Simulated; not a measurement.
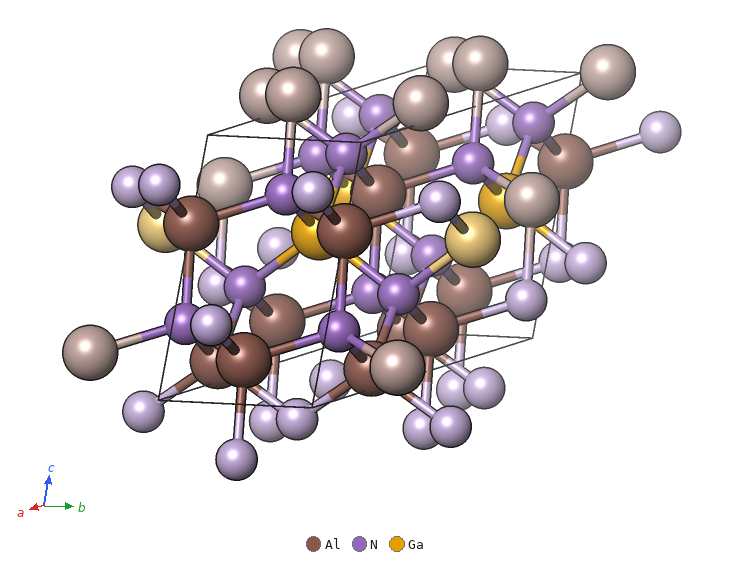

The figure gives a ball-and-stick picture of the atoms, viewed slightly off an axis. The parallelepiped is the conventional unit cell. Every bond is drawn to its end, so some atoms lie outside the box, in fainter colours.

Al3GaN4, space group Cm (No. 8), a = 11.437 Å, b = 3.125 Å, c = 5.410 Å, α = 90.00°, β = 118.23°, γ = 90.00°. The model was built from a structure type filled with these elements by a generator (whether the compound takes this form wasn't checked). Earlier steps of the study, as a rule a relaxation of our own, may have changed the cell and positions, so they can lie some per cent off the listed ones. It went into a calculation with the program.

This one geometry was computed with an electronic-structure code (DFT, plane waves, PAW) at five levels of theory: PBE, PBE0, r2SCAN, PBE with spin-orbit coupling and HSE06. It was relaxed beforehand with r2SCAN.

Which level gives the highest pressure at this volume, and what does that say about its equilibrium volume?

Answer. Highest: PBE (5.1 GPa) and PBE with spin-orbit coupling (5.0 GPa), which points to the largest equilibrium volume. Lowest, with the smallest volume: PBE0 (-0.6 GPa) and HSE06 (-0.5 GPa). Levels within 0.5 GPa of each other can't be told apart.

How does the band gap change with the level of theory?

Answer. PBE with spin-orbit coupling: a gap of 3.54 eV, direct; PBE: a gap of 3.54 eV, direct; r2SCAN: a gap of 4.11 eV, direct; HSE06: a gap of 4.89 eV, direct; PBE0: a gap of 5.60 eV, direct.

Collect the results in a table.

Answer.
| level | cutoff (eV) | k-mesh of the run's cell | gap (eV) | pressure (GPa) |
| --- | --- | --- | --- | --- |
| PBE | 420 | 8×8×6 | 3.54 | 5.1 |
| PBE0 | 420 | 6×6×4 | 5.60 | -0.6 |
| r2SCAN | 500 | 8×8×6 | 4.11 | 0.0 |
| PBE with spin-orbit coupling | 420 | 8×8×6 | 3.54 | 5.0 |
| HSE06 | 420 | 6×6×4 | 4.89 | -0.5 |

Gaps are taken on the k-mesh or band path of each run.

Run times: 5 timed runs behind this (inputs of 8 atoms) took 16 s to 4.7 min of wall time each (median 63 s), on 4 threads of AMD EPYC 7R43 (Zen 3). Among them: PBE band structure, 16 s; r2SCAN single point, 23 s; PBE0 single point, 3.1 min; HSE06 single point, 4.7 min. Launch command: `dft run input.yaml --threads 4 --pin off --max-ram 6451MiB --backend cpu --events-out ev --progress --plain --runs-dir out`. Each time covers all that its run computed. The hosts were shared with other jobs. The program was a development build.
